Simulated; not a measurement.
# LiCl: band-structure calculation

- system: LiCl (I-4m2, 2 atoms in the cell)
- method: DFT, PBE, plane waves, PAW, no spin polarisation

The structure was built on a prototype by a generator. The geometry comes from this level: r2SCAN (a point of a series of strains). It belongs to a series of runs on one base structure; here: uniaxial_z strain +0.5%. Figures and captions count atoms from 1; the log counts them from 0 in places.

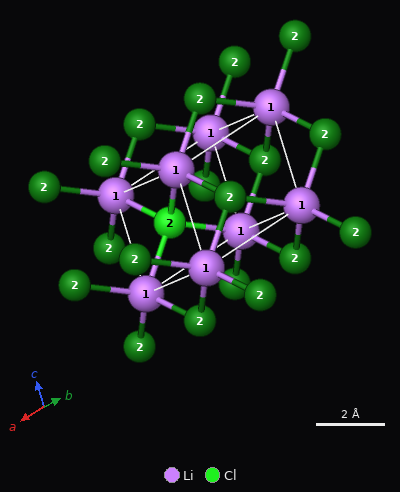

*The structure as given in the input (ball-and-stick view of the reduced cell, seen at an oblique angle; neighbours outside the cell are drawn fainter; atoms are numbered from 1 in the order of the input).*

Near neighbours in the crystal (not all of them lie inside the picture): Li has 4 Cl at 2.37 Å; Cl has 4 Li at 2.37 Å.

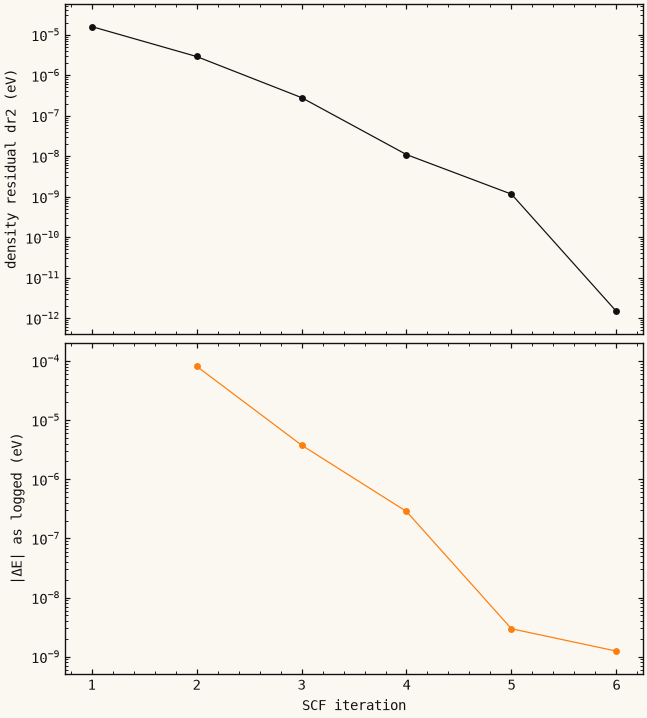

*Convergence of the self-consistent field: density residual dr2 and size of the energy change against the SCF iteration.*

The residual falls at every step.

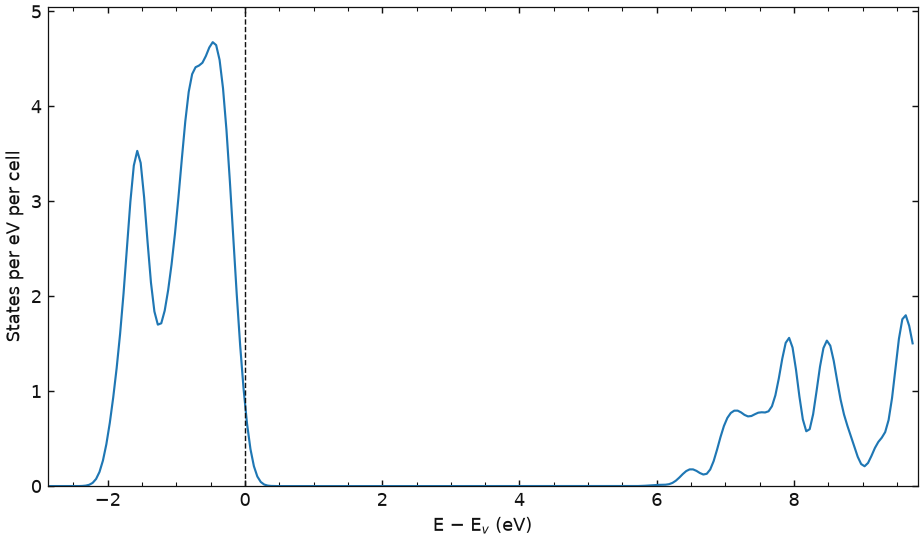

*Density of states (the curve is built from the levels of the k mesh with Gaussians 0.3 eV wide, which also blur the band edges), with energies from the valence-band top.*

There is a gap of 6.03 eV on the k-point mesh. Small ripples come from the finite k-point mesh.

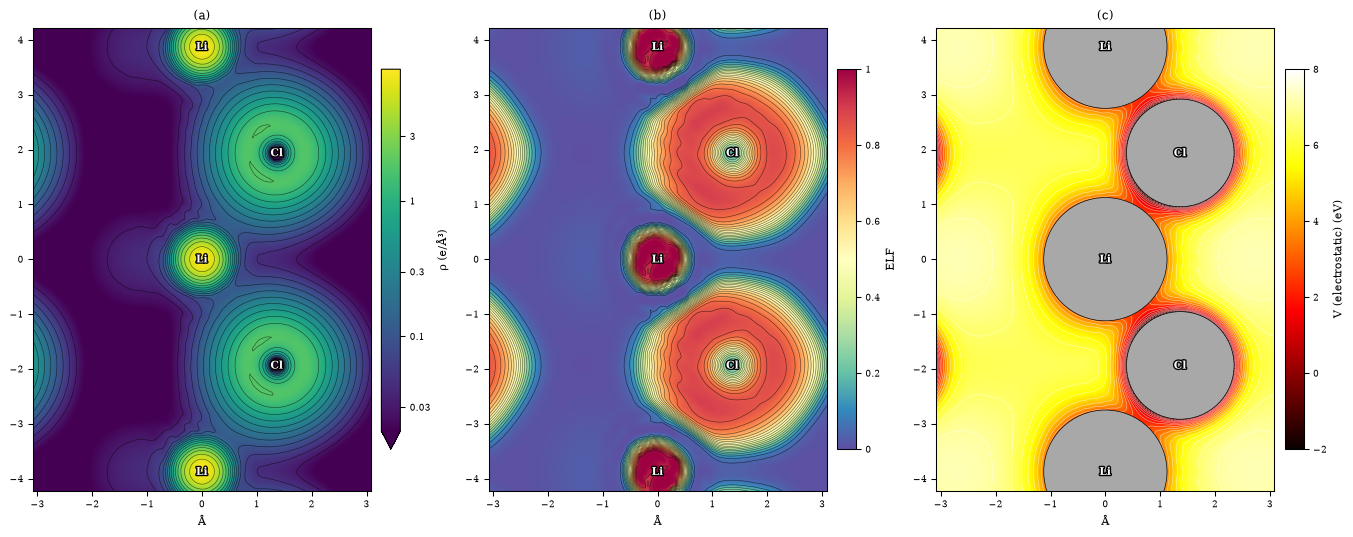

*(a) valence pseudo-density; (b) electron localisation function; (c) electrostatic potential (local pseudopotential plus Hartree) felt by an electron on the (110) plane of the conventional cell. Grey discs, where drawn, cover atomic cores.*

The plane passes through Li and Cl nuclei. Li–Cl (2.37 Å): ρ is about 0.32 e/Å³ halfway; the ELF is about 0.85 at the midpoint. Away from the nuclei the density in this plane falls to 0.006 e/Å³ at its lowest. The strong features right at Li lie inside the PAW spheres (semicore, d or f shells) and say nothing about bonding. Outside the cores the potential energy rises away from the atoms and is highest about 2.4 Å from the nearest atoms; outside the discs it spans about 9 eV, and its zero is arbitrary. The plotted fields are those of the smooth pseudo-waves, so they aren't physical inside the PAW spheres.

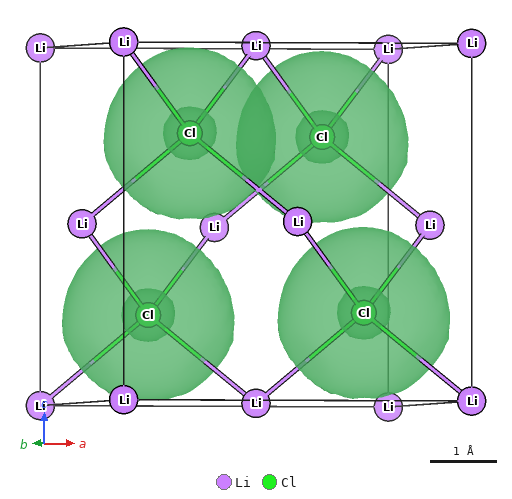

*Isosurface of the electron localisation function at 0.7 (green), seen at an oblique angle. Only the valence region is drawn (cores and ρ < 0.01 e/Å³ removed). Sticks mark near contacts. The outline is the cell set on symmetry axes.*

Along the contacts the grid gives the following. Li–Cl (2.37 Å): the ELF is about 0.85 at the midpoint.

The input and output of the run follow.

### Input file
```yaml
crystal:
  lattice:
    - [0.0, 2.7330425368, 2.7467077495]
    - [2.7330425368, 0.0, 2.7467077495]
    - [2.7330425368, 2.7330425368, 0.0]
  atoms:
    - { symbol: Li, position: [0.0, 0.0, 0.0] }
    - { symbol: Cl, position: [0.25, 0.25, 0.25] }
kpoints:
  mp_grid: { grid: [8, 8, 8] }
  band_path:
    path:
      - [0.0, 0.0, 0.0]
      - [-0.5, -0.5, 0.0]
      - [-0.375, -0.375, 0.25]
      - [-0.375, 0.0, 0.375]
      - [0.0, 0.0, 0.5]
      - [-0.5, -0.25, 0.25]
    npoints: 1
hamiltonian:
  xc: pbe
scf:
  occupations: { method: fermi_dirac, width: 0.02 }
  n_extra_bands: 4
output:
  forces: true
  stress: true
  eigenvalues: true
  write_density: true
  write_potential: true
  elf: true
  volumetric_format: npy
```

Command:
```bash
dft run input.yaml --threads 2 --pin off --max-ram 2211MiB --backend cpu --events-out ev --progress --plain --runs-dir out
```

### Output
```
scf.n_extra_bands = 4 over 5 filled bands (N_el = 10.0): the run solves 9 bands
Engine: dft, aarch64-unknown-linux-gnu
Pseudopotentials: kind: paw
Pseudopotential: Li, paw, valence charge 3, recommended cutoff 420 eV (normal), Li.paw
Pseudopotential: Cl, paw, valence charge 7, recommended cutoff 420 eV (normal), Cl.paw
Functional definition: PBE
  parameter kappa = 0.804
  parameter beta = 0.06672455060314922
  exchange = pbe_x(kappa = kappa, mu = beta*pi^2/3)
  correlation = pbe_c(beta = beta)
Crystal: 2 atoms, lattice volume = 41.033 Å³
Basis set: ecut = 420 eV, 837 PW (Γ), exchange–correlation on 54×54×54 points (8 copies of the dense FFT grid, shifted against one another)
Bands: 9, of which v1, the nominal top of the filled ones, is band 5 counted from 1 (4 counted from 0)
Symmetry: 8 space group operations
Space group: I-4m2 (ITA 119), of the structure as read, at distance tolerance 3.4e-5 Å
k-points: 59 of 512 (time reversal used)
Non-local potential: Li, projectors of the file, l = 0: 3, l = 1: 2, l = 2: 1
Non-local potential: Cl, projectors of the file, l = 0: 2, l = 1: 2, l = 2: 2
PAW form: soft (Blöchl's): semilocal exchange-correlation on the pseudo side does not see the compensation charge
PAW one-centre angular grid: Li, 110 points (default); XC on 64 Gauss nodes
PAW one-centre angular grid: Cl, 110 points (default); XC on 64 Gauss nodes
Initial density: superposition of atomic densities (neutral atoms: chi_scale 0, normalization atom), corrected by the library's trained network
Initial wavefunctions: pseudopotential atomic-orbital guess
Functional: x = pbe(κ = 0.804, μ = 0.2195149727645171), c = pbe(β = 0.06672455060314922)
SCF iter   1: F=—  HF=-1287.875309 eV  |F-HF|=—  |Δ(HF+E_count)|=         —  Δρ=2.77e-4  dr2=1.60e-5  ethr=1.77e-3  ⟨swp⟩=7.1  Hψ=3846  notcnv=0
preconditioner: auto → none  [insulator: Δε(μ)=6.033 eV  Ē_g=13.916 eV  σ=0.020 eV  W_gap=1.00  n_scr=8 (ndim 8)  ℏωp=16.4 eV  f_vac=0.038  D(μ)=0.00/eV (n_scr^D=0)  ε∞_Penn≈2.4]
SCF iter   2: F=—  HF=-1287.875391 eV  |F-HF|=—  |Δ(HF+E_count)|=   8.17e-5  Δρ=1.07e-4  dr2=2.91e-6  ethr=1.60e-7  ⟨swp⟩=2.8  Hψ=1475  notcnv=0
SCF iter   3: F=—  HF=-1287.875387 eV  |F-HF|=—  |Δ(HF+E_count)|=   3.78e-6  Δρ=2.74e-5  dr2=2.81e-7  ethr=2.91e-8  ⟨swp⟩=2.0  Hψ=718  notcnv=0
iter 4 did not close the SCF: its close was put off for the readings that it lacked (scf_convergence_deferred on its scf_iter line)
SCF iter   4: F=-1287.875387 eV  HF=-1287.875387 eV  |F-HF|=6.90e-9  |Δ(HF+E_count)|=   2.85e-7  Δρ=6.65e-6  dr2=1.10e-8  ethr=2.81e-9  ⟨swp⟩=2.0  Hψ=767  notcnv=0
iter 5 did not close the SCF: its close was put off for the readings that it lacked (scf_convergence_deferred on its scf_iter line)
SCF iter   5: F=-1287.875387 eV  HF=-1287.875387 eV  |F-HF|=1.39e-9  |Δ(HF+E_count)|=   2.96e-9  Δρ=2.65e-6  dr2=1.16e-9  ethr=1.10e-10  ⟨swp⟩=2.6  Hψ=777  notcnv=0
SCF iter   6: F=-1287.875387 eV  HF=-1287.875387 eV  |F-HF|=4.32e-12  |Δ(HF+E_count)|=   1.24e-9  Δρ=8.57e-8  dr2=1.47e-12  ethr=1.16e-11  ⟨swp⟩=4.1  Hψ=2368  notcnv=0
SCF 1 converged in 6 iterations: F = -1287.875387 eV  dr2 = 1.47e-12
  greatest PAW one-centre occupation: 1.000 electrons in one spin orbital (limit 2), on the Li atom at site 0 (counted from 0), in its partial waves of l = 0
NSCF: frozen V_eff on 6 k-points
SCF converged after 6 iterations
Free energy (F): -1287.875387 eV
Harris-Foulkes:  -1287.875387 eV  (|F-HF|=4.32e-12)
Internal energy: -1287.875387 eV  (E = F + TS)
E sigma→0 (E₀):  -1287.875387 eV
Fermi energy:    2.789374 eV
--- Per-component energies (eV) ---
  E_band       = -118.278736
  E_kinetic    = 183.844718
  E_local      = -397.136722  (includes V_loc(G=0)·N_el)
  E_nonlocal   = -4.653264
  E_hartree    = 123.073333
  E_xc         = -118.530018
  E_vxc        = -136.694404  (∫ρ·V_xc dr)
  E_paw        = -680.496224  (= ΣΔE_a)
  E_vpaw       = -9.785835  (= ΣTr[D̂ρ^β])
  E_aug_tail   = 0.000101  (compensation charges beyond the density's cutoff)
  E_ewald      = -393.977310
  E_smearing   = -0.000000  (= −TS)
  E_closure    = 0.000000  (closes the sum)
  Σ components = -1287.875387   (vs F -1287.875387, Δ=0.00e0)
--- Forces (eV/Å), atoms counted from 1 ---
  atom   1  Li     0.00000000     0.00000000    -0.00000000
  atom   2  Cl     0.00000000     0.00000000     0.00000000
  max |Σ_I F_I| component: 1.39e-16 eV/Å
--- Stress (GPa, compression-positive) ---
        0.580881       0.000000       0.000000
        0.000000       0.580881       0.000000
        0.000000       0.000000       0.533111
  P = ⅓ Tr σ = 0.5650 GPa (5.650 kbar)
--- Band table (eV; the first three rows and the last of 59) ---
  k-point 0: bands = ["-43.0743", "-12.9677", "-0.2497", "-0.2405", "-0.2405", "5.7884", "9.8555", "9.8626", "9.8626"]
  k-point 1: bands = ["-43.0741", "-12.9273", "-0.6128", "-0.2931", "-0.2851", "6.1961", "9.9616", "10.0277", "10.0353"]
  k-point 2: bands = ["-43.0736", "-12.8266", "-1.3713", "-0.4005", "-0.3882", "7.0588", "10.1675", "10.2349", "10.2561"]
  k-point 58: bands = ["-43.0723", "-12.5884", "-1.8874", "-1.0657", "-1.0657", "6.3948", "9.3576", "13.1661", "13.6493"]
```

### File bands.tsv
```
# k_distance	band_0	band_1	band_2	band_3	band_4	band_5	band_6	band_7	band_8
# fermi_ev = 2.789374
# lock_threshold_ev = 1e-6
# [0, 0, 0] at k_distance = 0.000000
# [-0.5, -0.5, 0] at k_distance = 1.143767
# [-0.375, -0.375, 0.25] at k_distance = 1.550171
# [-0.375, 0, 0.375] at k_distance = 2.253502
# [0, 0, 0.5] at k_distance = 2.956833
# [-0.5, -0.25, 0.25] at k_distance = 3.767622
# levels_relative_to = fermi_ev
# free_energy_ev = -1287.875387
# largest_residual_norms_ev = 4.134e-4 2.998e-4 1.018e-3 1.129e-3 1.308e-3 5.859e-4 8.170e-4 9.832e-4 6.076e-4
0.000000	-45.863686	-15.757071	-3.039123	-3.029840	-3.029840	2.999029	7.066126	7.073226	7.073226
1.143767	-45.861713	-15.377790	-4.676736	-3.855027	-3.855027	3.605448	6.568200	10.376753	10.859960
1.550171	-45.861748	-15.381356	-4.534154	-4.259283	-3.681862	4.603788	7.164488	9.326390	9.433144
2.253502	-45.861733	-15.378091	-4.528099	-4.260581	-3.699079	4.587424	7.143342	9.372924	9.417696
2.956833	-45.862190	-15.464603	-5.050061	-3.331148	-3.313271	5.309747	7.220465	7.263226	7.693138
3.767622	-45.861700	-15.371152	-4.434173	-4.158219	-4.009877	5.104430	7.679607	7.774459	8.766580
```

### File rho_z.tsv
```
# z_ang	rho[e/angstrom^3]
# format = dft-planar-average/11
# lattice	0.000000000	2.733042537	2.746707750
# lattice	2.733042537	0.000000000	2.746707750
# lattice	2.733042537	2.733042537	0.000000000
# sites	2
# site	3	0.000000000	0.000000000	0.000000000
# site	17	1.366521268	1.366521268	1.373353875
0.000000	4.338912e-1
0.143152	4.603481e-1
0.286304	4.482864e-1
0.429456	4.229586e-1
0.572608	4.033796e-1
0.715760	3.925642e-1
0.858912	3.847867e-1
1.002064	3.782983e-1
1.145217	3.737836e-1
1.288369	3.653097e-1
1.431521	3.426834e-1
1.574673	3.011371e-1
1.717825	2.463708e-1
1.860977	1.903835e-1
2.004129	1.423445e-1
2.147281	1.050515e-1
2.290433	7.768209e-2
2.433585	5.849393e-2
2.576737	4.581638e-2
2.719889	3.841210e-2
2.863041	3.589749e-2
3.006193	3.847050e-2
3.149345	4.979353e-2
3.292498	8.246454e-2
3.435650	1.508957e-1
3.578802	2.521035e-1
3.721954	3.584329e-1
```

### Key numbers

```json
{"quantity": "outcome", "value": "converged"}
{"quantity": "space group (tolerance 0.01 Å)", "value": "I-4m2 (119)"}
{"quantity": "electrons treated", "value": "10"}
{"quantity": "free energy", "value": "−1287.8754 eV"}
{"quantity": "Fermi energy", "value": "2.789 eV"}
{"quantity": "gap on the k-point mesh", "value": "6.03 eV"}
{"quantity": "pressure", "value": "0.56 GPa"}
{"quantity": "largest force (length of the vector)", "value": "under 0.001 eV/Å"}
{"quantity": "hardware", "value": "2 threads of Arm Neoverse N1, 98 GiB of memory available, shared host"}
{"quantity": "wall time", "value": "3 s (CPU time 5.4 s)"}
{"quantity": "peak memory", "value": "0.3 GiB"}
```
